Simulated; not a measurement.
## Electronic structure of CdSnF6 in real space

Input file:

```
crystal:
  lattice:
    - [5.4362149495, 0.0, 0.0]
    - [2.6711404411, 4.7380274068, 0.0]
    - [2.6779236544, 1.5926395452, 4.9027649911]
  atoms:
    - { symbol: Cd, position: [0.5, 0.5, 0.5] }
    - { symbol: Sn, position: [0.0, 0.0, 0.0] }
    - { symbol: F, position: [0.6480347442, 0.232203308, 0.2341684977] }
    - { symbol: F, position: [0.3519652558, 0.767796692, 0.7658315023] }
    - { symbol: F, position: [0.2358405287, 0.8880881187, 0.2337128449] }
    - { symbol: F, position: [0.7641594713, 0.1119118813, 0.7662871551] }
    - { symbol: F, position: [0.8873620843, 0.6437333636, 0.2354437871] }
    - { symbol: F, position: [0.1126379157, 0.3562666364, 0.7645562129] }
basis:
  ecutwfc: 420
kpoints:
  mp_grid: { grid: [6, 6, 6] }
hamiltonian:
  xc: pbesol
scf:
  occupations: { method: gaussian, width: 0.02 }
output:
  forces: true
  stress: true
  eigenvalues: true
  write_density: true
  write_potential: true
  elf: true
  volumetric_format: npy
relax:
  adjacent_minimum: "off"
  f_tol: 0.01
  max_steps: 80
  cell: { stress_tol: 0.05 }
```

Run with:

```sh
dft run input.yaml --threads 1 --pin off --max-ram 2560MiB --backend cpu --events-out ev --progress --plain --runs-dir out
```

Below, planes, directions and counts refer to the conventional cell (a = 5.44 Å, b = 5.45 Å, c = 5.80 Å, α = 62.24°, β = 62.13°, γ = 60.23°).

The fields are those of the relaxed geometry.

Space group P-1; started from the TiAgF6_2 prototype, which need not be the ambient phase.

All numbers below come from DFT PBEsol, scalar-relativistic, plane waves, PAW.

Core electrons are frozen (PAW), and the valence fields are smoothed inside the atomic spheres.

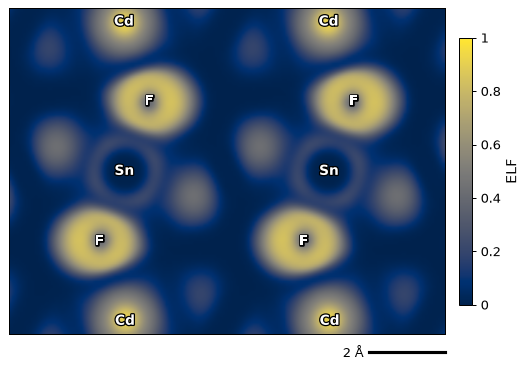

Figure 1. ELF on the (011̄) plane of the conventional cell.

Q: Read the bonding off the picture.

A: The plane passes through Cd, Sn and F nuclei.
Sn–F (1.98 Å): the ELF peaks at about 0.75 in the valence shell of F, 0.6 Å from its nucleus, and is about 0.20 at the midpoint; no localised pair shows between them.
Cd–F (2.22 Å): the ELF is about 0.10 at the midpoint (no shared electron pair shows on this line).
The ELF also peaks beside F, away from the bonds: lone-pair regions.
The features right at Cd lie inside the PAW spheres, where the map follows smoothed inner orbitals and isn't to be read closely.

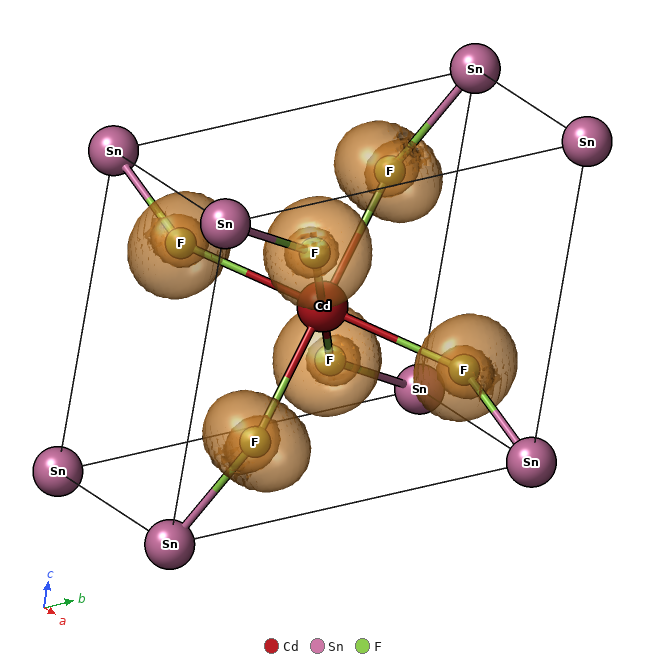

Figure 2. Isosurface of the electron localisation function at 0.75 (orange), seen slightly off an axis. Core shells and regions of very low density are left out. Sticks mark near contacts.

Q: Describe the localisation domains.

A: At this value the surface marks out six regions wrapped around F (the valence shell of each), counted in one cell of 8 atoms. Any copies at cell faces, edges or corners count once.

Q: Does the calculation give a band gap?

A: It is gapped, with a Kohn–Sham gap of 3.9 eV at the computed k-points (the band edges may lie off the mesh, which would make the gap smaller).

Run time: the PBEsol cell relaxation behind this (8 atoms in its input) needed 2.6 min on one thread of Arm Neoverse V1, with a peak memory of 0.72 GiB. The host was shared, and the program was a development build.
